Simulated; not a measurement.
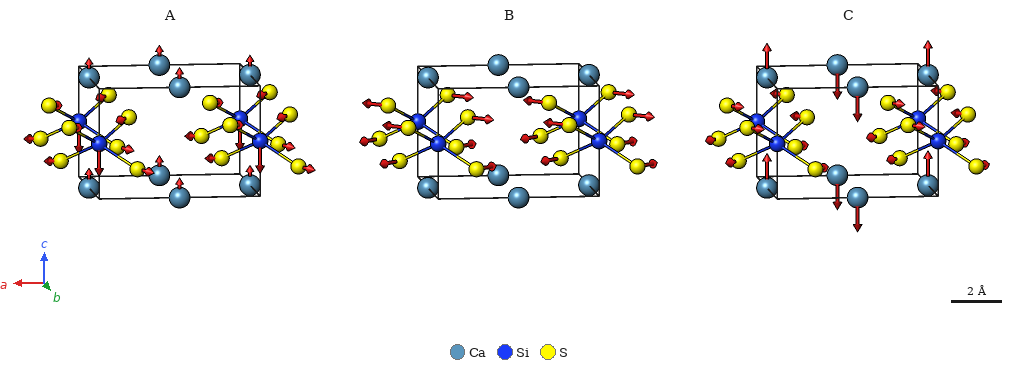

Modes of a crystal of Ca2SiS4 (a generated structure), space group P-42m (No. 111), at the zone centre. The red arrows are the displacements of the atoms (eigenvector over the root of the mass), of arbitrary overall length and sign. The picture is a ball-and-stick view of the cell of the calculation, seen from a free direction. Only the shorter bonds are drawn.

All numbers below come from DFT PBE, scalar-relativistic, plane waves, PAW.

Frequencies are those without the non-analytic (LO–TO) term.

> Give the symmetry species and the selection rules of each.

A is B₂, infrared- and Raman-active by symmetry (197 cm⁻¹). B is B₁, Raman-active by symmetry (298 cm⁻¹). C is A₂, silent by symmetry (neither infrared- nor Raman-active) (88i cm⁻¹).

The PBE phonon run behind this needed 16 min on one thread of Intel Xeon at 2.5 GHz (Skylake/Cascade Lake), with a peak memory of 1.6 GiB. The host was shared with other jobs. The program was a development build.
